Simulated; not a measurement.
System: As (space group Fd-3m).

How it was computed, with an electronic-structure code: plane-wave DFT, scalar-relativistic PAW made under PBE with cores redone for the functional, no dispersion; the given relaxed cell is scaled uniformly, energy at zero smearing counts from the unscaled cell, pressure at the given Fermi-Dirac smearing is positive in compression. All runs: no spin polarisation.

```tsv
setting	value
wave cutoff	420 eV
smearing width	0.1 eV
k mesh	10×10×10
```

V(given) differs: BLYP 30.72 Å³/atom, revPBE 29.29 Å³/atom, LDA 26.55 Å³/atom.

Describe the result: the energy change per atom against V/V(given), with one curve for each functional. The cases: BLYP; revPBE; LDA.

The fitted equilibrium volumes, smallest first, are LDA 26.51, revPBE 29.21, BLYP 30.65 Å³/atom. The fitted bulk moduli, smallest first, are BLYP 40.5, revPBE 43.4, LDA 53.5 GPa.

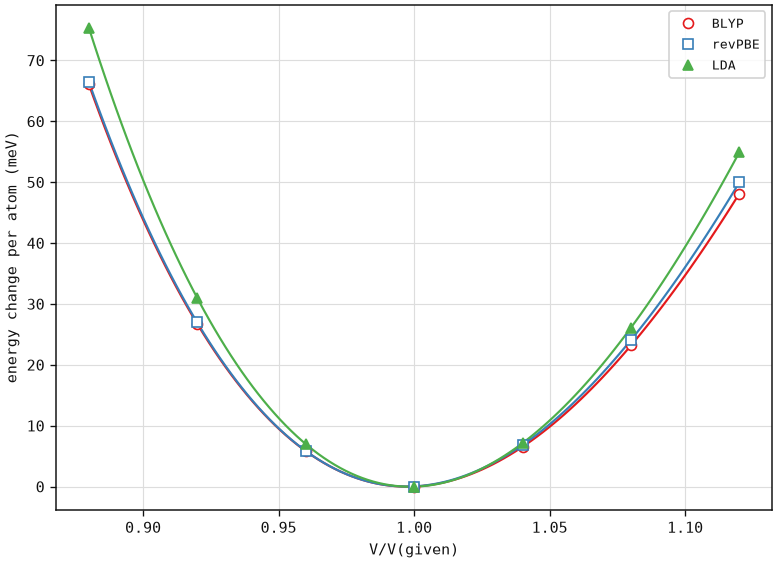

Time and hardware: 21 timed runs behind this (inputs of 2 atoms) took 0.57 to 3.3 s of wall time each (median 1.4 s), on 2 threads of Arm Neoverse N1 or Arm Neoverse V1 (where recorded). Some hosts were shared, and the program was a development build.
